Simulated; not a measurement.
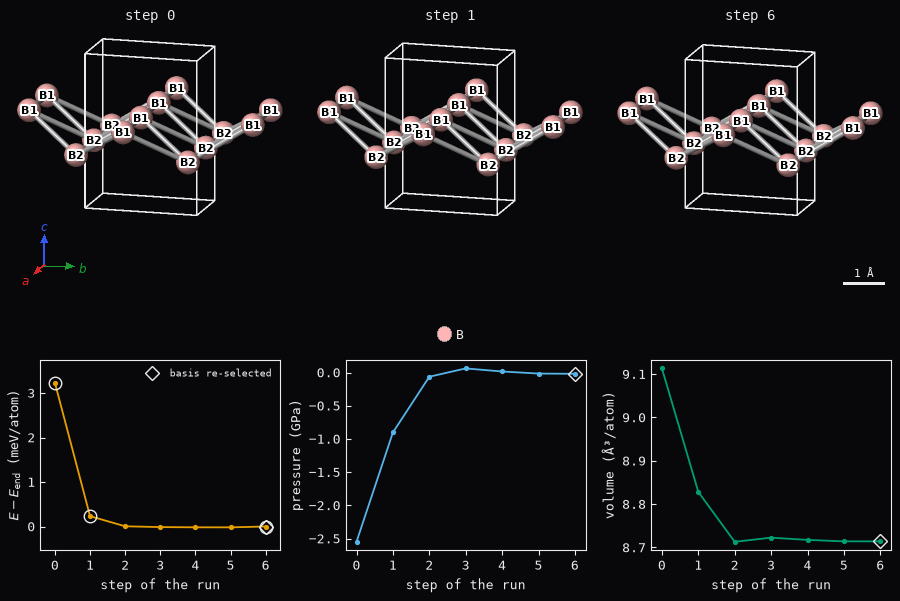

Frames of a relaxation of a crystal of B (a generated structure, set up in Pmmn), marked on the history of the run. Style: ball-and-stick. Shown: the cell of the calculation, slightly off an axis.

The run lets cell and atoms move.

All numbers below come from an electronic-structure code, Kohn-Sham DFT of a periodic cell, r2SCAN with D4, built-in PAW.

Input file:
```yaml
crystal:
  lattice:
    - [1.62456, 0.0, 0.0]
    - [0.0, 2.86615, 0.0]
    - [0.0, 0.0, 3.9144]
  atoms:
    - { symbol: B, position: [0.0, 0.5, 0.60926] }
    - { symbol: B, position: [0.5, 0.0, 0.39074] }
hamiltonian:
  xc: r2scan
  pseudopotentials: { kind: paw }
  dispersion: d4
kpoints:
  mp_grid: { grid: [16, 9, 7] }
scf:
  occupations: { method: fermi_dirac, width: 0.05 }
output:
  forces: true
  stress: true
  eigenvalues: true
  write_density: true
  write_potential: true
  elf: true
  volumetric_format: npy
relax:
  f_tol: 0.01
  max_steps: 40
  cell: { stress_tol: 0.05 }
```

Command:
```bash
dft run input.yaml --threads 2 --pin off --max-ram 5632MiB --backend cpu --events-out ev --progress --plain --runs-dir out
```

**Describe the path.**

The largest moves relative to the cell, 0.015 Å, are those of B1 and B2. B1 goes along +c. The volume changes by −4.4 %, with a 1.625 → 1.615 Å (−0.6 %), b 2.866 → 2.868 Å (+0.1 %), c 3.914 → 3.763 Å (−3.9 %). Some distances before and after: B1–B1 1.625 → 1.615 Å. The space group stays Pmmn (No. 59). The energy falls by 3.2 meV per atom in 5 accepted moves (6 points after the start). The largest force component goes from 0.044 to 0.001 eV/Å. Pressure: −2.55 GPa at the start and −0.02 GPa at the end. The SCF was repeated once at an unchanged geometry on a basis and grid sized afresh for the cell, which shifted the energy by less than 0.05 meV per atom at most. Cost: 17 s on 2 threads of Arm Neoverse V1, on a shared host, peak memory 0.35 GiB. Energy changes below include the shifts from bases selected anew. From step 0 to 1: volume −3.1 %, energy −3.0 meV per atom. From step 1 to 6: volume −1.3 %, energy −0.2 meV per atom.
